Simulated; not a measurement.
# Ga$_{32}$N$_{32}$: geometry relaxation (part 2 of 2)

The same run, continued: Ga$_{32}$N$_{32}$ (F-43m, 64 atoms in the cell); DFT, PBEsol, PAW, plane waves; cutoff 420 eV, 1×1×1 k-mesh, Fermi–Dirac smearing of 0.01 eV. The structure was built on a prototype by a generator.

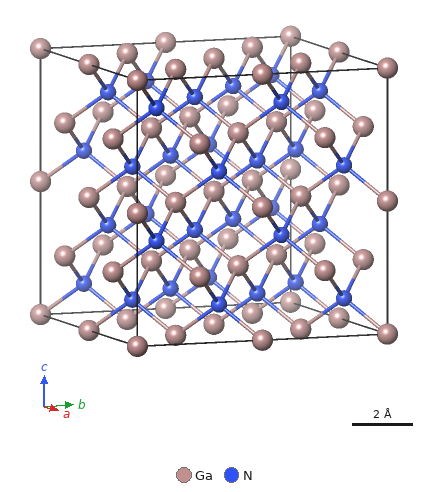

Fig. 1: The input geometry (ball-and-stick view of the cell of the calculation, seen slightly off an axis).

Output, continued:
```
--- Forces (eV/Å), atoms counted from 1 ---
  atom   1  Ga     0.00000000     0.00000000    -0.00000000
  atom   2  Ga    -0.00000000     0.00000000     0.00000000
  atom   3  Ga    -0.00000000     0.00000000    -0.00000000
  atom   4  Ga     0.00000000    -0.00000000     0.00000000
  atom   5  Ga    -0.00000000    -0.00000000    -0.00000000
  atom   6  Ga     0.00000000    -0.00000000    -0.00000000
  atom   7  Ga     0.00000000    -0.00000000    -0.00000000
  atom   8  Ga     0.00000000    -0.00000000     0.00000000
  atom   9  Ga    -0.00000000    -0.00000000    -0.00000000
  atom  10  Ga    -0.00000000     0.00000000    -0.00000000
  atom  11  Ga    -0.00000000     0.00000000    -0.00000000
  atom  12  Ga    -0.00000000     0.00000000    -0.00000000
  atom  13  Ga     0.00000000     0.00000000     0.00000000
  atom  14  Ga     0.00000000     0.00000000    -0.00000000
  atom  15  Ga     0.00000000     0.00000000    -0.00000000
  atom  16  Ga     0.00000000     0.00000000     0.00000000
  atom  17  Ga    -0.00000000    -0.00000000    -0.00000000
  atom  18  Ga    -0.00000000    -0.00000000    -0.00000000
  atom  19  Ga    -0.00000000    -0.00000000     0.00000000
  atom  20  Ga    -0.00000000     0.00000000    -0.00000000
  atom  21  Ga     0.00000000    -0.00000000     0.00000000
  atom  22  Ga     0.00000000     0.00000000    -0.00000000
  atom  23  Ga     0.00000000    -0.00000000    -0.00000000
  atom  24  Ga     0.00000000     0.00000000     0.00000000
  atom  25  Ga     0.00000000     0.00000000    -0.00000000
  atom  26  Ga     0.00000000    -0.00000000    -0.00000000
  atom  27  Ga    -0.00000000     0.00000000    -0.00000000
  atom  28  Ga    -0.00000000    -0.00000000     0.00000000
  atom  29  Ga     0.00000000     0.00000000     0.00000000
  atom  30  Ga     0.00000000    -0.00000000    -0.00000000
  atom  31  Ga     0.00000000     0.00000000    -0.00000000
  atom  32  Ga     0.00000000     0.00000000    -0.00000000
  atom  33  N     -0.00000000     0.00000000    -0.00000000
  atom  34  N     -0.00000000     0.00000000    -0.00000000
  atom  35  N     -0.00000000     0.00000000    -0.00000000
  atom  36  N     -0.00000000     0.00000000    -0.00000000
  atom  37  N      0.00000000     0.00000000    -0.00000000
  atom  38  N     -0.00000000     0.00000000    -0.00000000
  atom  39  N      0.00000000     0.00000000     0.00000000
  atom  40  N     -0.00000000     0.00000000    -0.00000000
  atom  41  N     -0.00000000     0.00000000    -0.00000000
  atom  42  N      0.00000000     0.00000000     0.00000000
  atom  43  N     -0.00000000     0.00000000     0.00000000
  atom  44  N      0.00000000    -0.00000000    -0.00000000
  atom  45  N     -0.00000000     0.00000000    -0.00000000
  atom  46  N      0.00000000     0.00000000     0.00000000
  atom  47  N      0.00000000     0.00000000    -0.00000000
  atom  48  N      0.00000000     0.00000000    -0.00000000
  atom  49  N     -0.00000000     0.00000000    -0.00000000
  atom  50  N     -0.00000000    -0.00000000    -0.00000000
  atom  51  N     -0.00000000     0.00000000     0.00000000
  atom  52  N     -0.00000000     0.00000000     0.00000000
  atom  53  N      0.00000000    -0.00000000    -0.00000000
  atom  54  N     -0.00000000     0.00000000    -0.00000000
  atom  55  N     -0.00000000     0.00000000    -0.00000000
  atom  56  N      0.00000000     0.00000000    -0.00000000
  atom  57  N     -0.00000000     0.00000000     0.00000000
  atom  58  N     -0.00000000     0.00000000     0.00000000
  atom  59  N     -0.00000000    -0.00000000    -0.00000000
  atom  60  N      0.00000000     0.00000000     0.00000000
  atom  61  N      0.00000000     0.00000000     0.00000000
  atom  62  N     -0.00000000     0.00000000     0.00000000
  atom  63  N      0.00000000    -0.00000000    -0.00000000
  atom  64  N      0.00000000     0.00000000     0.00000000
  max |Σ_I F_I| component: 7.68e-26 eV/Å
--- Stress (GPa, compression-positive) ---
        0.044974       0.000000      -0.000000
        0.000000       0.044974       0.000000
       -0.000000       0.000000       0.044974
  P = ⅓ Tr σ = 0.0450 GPa (0.450 kbar)
--- Band table (eV) ---
  k-point 0: bands = ["-5.7897", "-5.7897", "-5.7897", "-5.7897", "-5.7897", "-5.7897", "-5.7897", "-5.7897", "-5.3231", "-5.3231", ... 142 levels left out ..., "-3.5128", "-3.5128", "-3.5128", "-3.5128", "-3.5128", "-3.5128", "-3.5128", "-3.5128", "-3.5128", "-3.5128", "-3.5128", "-3.5128", "-3.5128", "-3.5128", "-3.5128", "-3.5128", "-2.1035", "-2.1035", "-2.1035", "-2.1035", "-2.1035", "-2.1035", "-2.1035", "-2.1035", "-2.1035", "-2.1035", "-2.1035", "-2.1035", "-2.1035",
      "-2.1035", "-2.1035", "-2.1035", "-2.1035", "-2.1035", "-2.1035", "-2.1035", "-2.1035", "-2.1035", "-2.1035", "-2.1035", "3.5950", "3.5950", "3.5950", "3.5950", "3.5950", "3.5950", "3.5950", "3.5950", "3.5950", "3.5950", "3.5950", "3.5950", "3.5950", "3.5950", "3.5950", "3.5950", "3.5950", "3.5950", "3.5950", "3.5950", "3.5950", "3.5950", "3.5950", "3.5950", "5.7272", "5.7272", "5.7272", "5.7272", "5.7272",
      "5.7272", "5.7272", "5.7272", "6.4600", "6.4600", "6.4600", "6.4600", "6.4600", "6.4600", "6.4600", "6.4600", "6.4600", "6.4600", "6.4600", "6.4600", "6.4600", "6.4600", "6.4600", "6.4600", "6.4600", "6.4600", "6.4600", "6.4600", "6.4600", "6.4600", "6.4600", "6.4600", "7.6911", "7.6911", "7.6911", "7.6911", "7.6911", "7.6911", "7.6911", "7.6911", "7.6911", "7.6911", "7.6911", "7.6911", "7.6911",
      "7.6911", "7.6911", "7.6911", "7.6911", "7.6911", "7.6911", "7.6911", "7.6911", "7.6911", "7.6911", "7.6911", "9.1106", "9.1106", "9.1106", "9.1106", "9.1106", "9.1106", "9.1106", "9.1106", "9.1106", "9.1106", "9.1106", "9.1106", "9.1106", "9.1106", "9.1106", "9.1106", "13.6521", "13.6521", "13.6521", "13.6521", "13.6521", "13.6521", "13.6521", "13.6521", "14.8934", "14.8934", "14.8934", "14.8934", "14.8934",
      "14.8934", "14.8934", "14.8934", "14.8934", "14.8934", "14.8934", "14.8934", "14.8934", "14.8934", "14.8934", "14.8934", "14.8934", "14.8934", "14.8934", "14.8934", "14.8934", "14.8934", "14.8934", "14.8934", "17.2682", "17.2682", "17.2682", "17.2682", "17.2682", "17.2682", "17.2682", "17.2682", "17.2682", "17.2682", "17.2682", "17.2682", "17.2682", "17.2682", "17.2682", "17.2682", "17.2682", "17.2682", "17.2682", "17.2682", "17.2682",
      "17.2682", "17.2682", "17.2682", "18.3211", "18.3211", "18.3211", "18.3211", "18.3211", "18.3211", "18.3211", "18.3211"]
--- Relaxed structure (2 steps of the walk, 2 accepted, 1 SCFs on fresh bases) ---
  F+E_penalty+E_count = -131928.65645511 eV   max|allowed force component| = 1.668e-26 eV/Å   (the final SCF, on the basis selected at the relaxed cell)
  cell:  # Å, volume = 728.3592 Å³
    - [8.997362359670198, -5.122150681223766e-129, -3.042711562454451e-99]
    - [-5.122150681223766e-129, 8.997362359670198, -1.1122666028902692e-99]
    - [-3.042711562454451e-99, -1.1122666028902692e-99, 8.997362359670198]
  atoms:
    - { symbol: Ga, position: [-8.852556686248563e-38, 3.343391796448481e-37, 1.2062016813274078e-37] }
    - { symbol: Ga, position: [1.6006467809083898e-38, 3.3259697906698864e-37, 0.5] }
    - { symbol: Ga, position: [-1.8957320037833614e-37, 0.5, 2.181834004928723e-37] }
    - { symbol: Ga, position: [2.07648531373628e-37, 0.5, 0.5] }
    - { symbol: Ga, position: [0.5, 2.6639335710832794e-37, -3.60227191356479e-37] }
    - { symbol: Ga, position: [0.5, 5.137858391643757e-37, 0.5] }
    - { symbol: Ga, position: [0.5, 0.5, 3.002573808404719e-38] }
    - { symbol: Ga, position: [0.5, 0.5, 0.5] }
    - { symbol: Ga, position: [0.25, 0.25, 2.7393381898437605e-37] }
    - { symbol: Ga, position: [0.25, 0.25, 0.5] }
    - { symbol: Ga, position: [0.25, 0.7499999999999999, 2.3908980742718623e-37] }
    - { symbol: Ga, position: [0.25, 0.7499999999999999, 0.5] }
    - { symbol: Ga, position: [0.7499999999999999, 0.25, 6.486974964123703e-38] }
    - { symbol: Ga, position: [0.7499999999999999, 0.25, 0.5] }
    - { symbol: Ga, position: [0.7499999999999999, 0.7499999999999999, -6.753749427608438e-38] }
    - { symbol: Ga, position: [0.7499999999999999, 0.7499999999999999, 0.5] }
    - { symbol: Ga, position: [0.25, 2.768465605754849e-37, 0.25] }
    - { symbol: Ga, position: [0.25, 2.141273397725432e-37, 0.7499999999999999] }
    - { symbol: Ga, position: [0.25, 0.5, 0.25] }
    - { symbol: Ga, position: [0.25, 0.5, 0.7499999999999999] }
    - { symbol: Ga, position: [0.7499999999999999, 2.977529675097988e-37, 0.25] }
    - { symbol: Ga, position: [0.7499999999999999, 7.820847281547376e-37, 0.7499999999999999] }
    - { symbol: Ga, position: [0.7499999999999999, 0.5, 0.25] }
    - { symbol: Ga, position: [0.7499999999999999, 0.5, 0.7499999999999999] }
    - { symbol: Ga, position: [-3.6727765932000436e-37, 0.25, 0.25] }
    - { symbol: Ga, position: [-4.899939125230007e-39, 0.25, 0.7499999999999999] }
    - { symbol: Ga, position: [4.388167705483576e-38, 0.7499999999999999, 0.25] }
    - { symbol: Ga, position: [2.3900814177509887e-37, 0.7499999999999999, 0.7499999999999999] }
    - { symbol: Ga, position: [0.5, 0.25, 0.25] }
    - { symbol: Ga, position: [0.5, 0.25, 0.7499999999999999] }
    - { symbol: Ga, position: [0.5, 0.7499999999999999, 0.25] }
    - { symbol: Ga, position: [0.5, 0.7499999999999999, 0.7499999999999999] }
    - { symbol: N, position: [0.125, 0.125, 0.125] }
    - { symbol: N, position: [0.125, 0.125, 0.625] }
    - { symbol: N, position: [0.125, 0.625, 0.125] }
    - { symbol: N, position: [0.125, 0.625, 0.625] }
    - { symbol: N, position: [0.625, 0.125, 0.125] }
    - { symbol: N, position: [0.625, 0.125, 0.625] }
    - { symbol: N, position: [0.625, 0.625, 0.125] }
    - { symbol: N, position: [0.625, 0.625, 0.625] }
    - { symbol: N, position: [0.37499999999999994, 0.37499999999999994, 0.125] }
    - { symbol: N, position: [0.37499999999999994, 0.37499999999999994, 0.625] }
    - { symbol: N, position: [0.37499999999999994, 0.875, 0.125] }
    - { symbol: N, position: [0.37499999999999994, 0.875, 0.625] }
    - { symbol: N, position: [0.875, 0.37499999999999994, 0.125] }
    - { symbol: N, position: [0.875, 0.37499999999999994, 0.625] }
    - { symbol: N, position: [0.875, 0.875, 0.125] }
    - { symbol: N, position: [0.875, 0.875, 0.625] }
    - { symbol: N, position: [0.37499999999999994, 0.125, 0.37499999999999994] }
    - { symbol: N, position: [0.37499999999999994, 0.125, 0.875] }
    - { symbol: N, position: [0.37499999999999994, 0.625, 0.37499999999999994] }
    - { symbol: N, position: [0.37499999999999994, 0.625, 0.875] }
    - { symbol: N, position: [0.875, 0.125, 0.37499999999999994] }
    - { symbol: N, position: [0.875, 0.125, 0.875] }
    - { symbol: N, position: [0.875, 0.625, 0.37499999999999994] }
    - { symbol: N, position: [0.875, 0.625, 0.875] }
    - { symbol: N, position: [0.125, 0.37499999999999994, 0.37499999999999994] }
    - { symbol: N, position: [0.125, 0.37499999999999994, 0.875] }
    - { symbol: N, position: [0.125, 0.875, 0.37499999999999994] }
    - { symbol: N, position: [0.125, 0.875, 0.875] }
    - { symbol: N, position: [0.625, 0.37499999999999994, 0.37499999999999994] }
    - { symbol: N, position: [0.625, 0.37499999999999994, 0.875] }
    - { symbol: N, position: [0.625, 0.875, 0.37499999999999994] }
    - { symbol: N, position: [0.625, 0.875, 0.875] }
--- Löwdin populations: 64 sites ---
  site symbol       q [e]
     0     Ga     12.2587
     1     Ga     12.2587
     2     Ga     12.2587
     3     Ga     12.2587
     4     Ga     12.2587
     5     Ga     12.2587
     6     Ga     12.2587
     7     Ga     12.2587
     8     Ga     12.2587
     9     Ga     12.2587
    10     Ga     12.2587
    11     Ga     12.2587
    12     Ga     12.2587
    13     Ga     12.2587
    14     Ga     12.2587
    15     Ga     12.2587
    16     Ga     12.2587
    17     Ga     12.2587
    18     Ga     12.2587
    19     Ga     12.2587
    20     Ga     12.2587
    21     Ga     12.2587
    22     Ga     12.2587
    23     Ga     12.2587
    24     Ga     12.2587
    25     Ga     12.2587
    26     Ga     12.2587
    27     Ga     12.2587
    28     Ga     12.2587
    29     Ga     12.2587
    30     Ga     12.2587
    31     Ga     12.2587
    32      N      5.7049
    33      N      5.7049
    34      N      5.7049
    35      N      5.7049
    36      N      5.7049
    37      N      5.7049
    38      N      5.7049
    39      N      5.7049
    40      N      5.7049
    41      N      5.7049
    42      N      5.7049
    43      N      5.7049
    44      N      5.7049
    45      N      5.7049
    46      N      5.7049
    47      N      5.7049
    48      N      5.7049
    49      N      5.7049
    50      N      5.7049
    51      N      5.7049
    52      N      5.7049
    53      N      5.7049
    54      N      5.7049
    55      N      5.7049
    56      N      5.7049
    57      N      5.7049
    58      N      5.7049
    59      N      5.7049
    60      N      5.7049
    61      N      5.7049
    62      N      5.7049
    63      N      5.7049
  spilling = 0.002023 (of n_electrons = 576.000000)
```

Results in brief:

| quantity | value |
| --- | --- |
| outcome | converged |
| space group (tolerance 0.01 Å) | F-43m (216) |
| electrons treated | 576 |
| free energy | −131928.6565 eV |
| Fermi energy | 11.385 eV |
| pressure | 0.04 GPa |
| largest force (length of the vector) at the end | under 0.001 eV/Å |
| final cell | a = 8.997 Å, b = 8.997 Å, c = 8.997 Å, α = 90.00°, β = 90.00°, γ = 90.00° |
| hardware | 7 CPU threads, shared host |
| wall time | 11 s (CPU time 65 s) |
| peak memory | 1.7 GiB |

Remarks:

The k-point mesh may be coarse for a cell of this size, so the results may not be converged.
